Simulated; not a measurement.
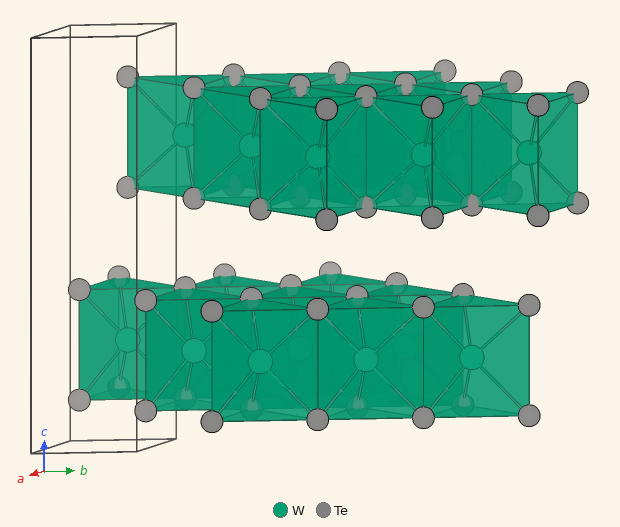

Polyhedra are drawn about W (bonds: Te–W below 3.1 Å); other atoms are plain spheres.

The compound is Te2W (space group P6_3/mmc, No. 194), taken as the end point of a relaxation with DFT, PBE-D3(BJ), plane waves, PAW; the starting structure was generated, so it need not be a known form of this composition.

Sharing among the drawn polyhedra:

```json
{"site": "W", "polyhedron": "WTe6 trigonal prism", "corner-sharing neighbours": "0", "edge-sharing": "6", "face-sharing": "0", "bond (Å)": "2.72"}
```

They form layers of edge-sharing trigonal prisms parallel to (001).

Cost: the PBE-D3(BJ) relaxation behind this (6 atoms in its input) took 23 s of wall time on 2 threads of AMD EPYC 7R13 (Zen 3), with a peak memory of 0.77 GiB. The host was shared, so the time is rough. The program was a development build.
